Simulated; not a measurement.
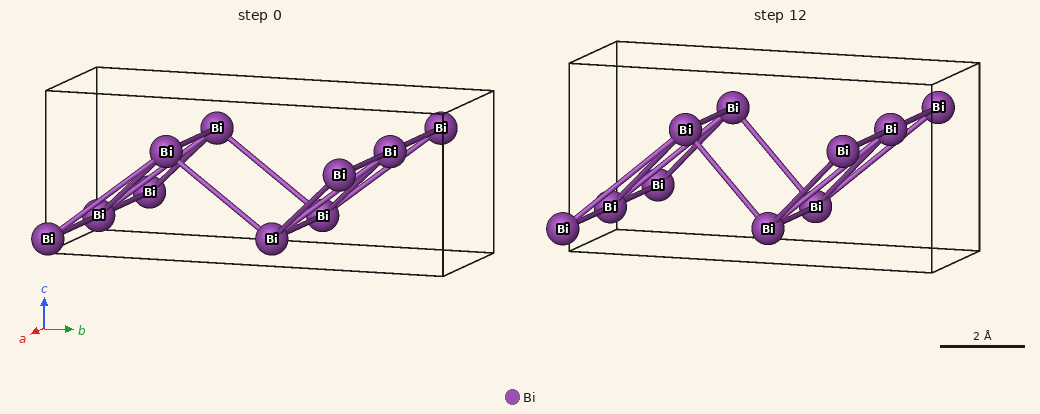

The structure of solid Bi (built on the Ga_63 type) before (left) and after (right) a relaxation, at one scale.

Style: ball-and-stick. Shown: the conventional cell (2 times the calculation's cell), repeated 2 × 1 × 1 with one cell outlined, slightly off an axis. Lengths and directions refer to the drawn axes.

Case: Ga type (Cmcm, No. 63).

These are results of DFT PBE, scalar-relativistic, plane waves, PAW, not measurements.

The input:
```yaml
crystal:
  lattice:
    - [1.794729496, -5.0314313112, 0.0]
    - [1.794729496, 5.0314313112, 0.0]
    - [0.0, 0.0, 3.9236500016]
  atoms:
    - { symbol: Bi, position: [0.867, 0.133, 0.25] }
    - { symbol: Bi, position: [0.133, 0.867, 0.75] }
basis:
  ecutwfc: 420
kpoints:
  mp_grid: { grid: [16, 16, 14] }
hamiltonian:
  xc: pbe
scf:
  occupations: { method: gaussian, width: 0.1 }
output:
  forces: true
  stress: true
  eigenvalues: true
relax:
  adjacent_minimum: "off"
  f_tol: 0.01
  max_steps: 80
  cell: { stress_tol: 0.05 }
```

Q: Describe what moved and what it gained.

A: The largest moves relative to the cell, 0.18 Å, are those of Bi1 and Bi2. Bi2 goes along +b. Cell: a 3.589 → 3.359 Å (−6.4 %), b 10.063 → 9.194 Å (−8.6 %), c 3.924 → 4.547 Å (+15.9 %). Volume −0.9 %. Some distances before and after: Bi1–Bi1 3.589 → 3.359 Å, Bi1–Bi2 3.319 → 3.089 Å, Bi1–Bi2 (another image) 3.552 → 3.777 Å. Among the angles between lasting bonds that change: Bi2–Bi1–Bi2 72.5° → 94.8°. The space group stays Cmcm (No. 63). Over 9 accepted moves (12 points after the start) the energy falls by 0.189 eV per cell of the calculation. Largest force component: 0.17 eV/Å at the start, 0.0015 eV/Å at the end. The pressure goes from −2.32 to 0.01 GPa. The line search rejected the trial step at point 5 of the run, counted from 0. At 2 points the geometry stayed and the basis and grid were re-selected for the new cell (energy shift of 3.1 meV per cell of the calculation at most each time).

Cost: the PBE cell relaxation behind this (2 atoms in its input) took 3.5 min of wall time on one thread (processor not recorded). The program was a development build.
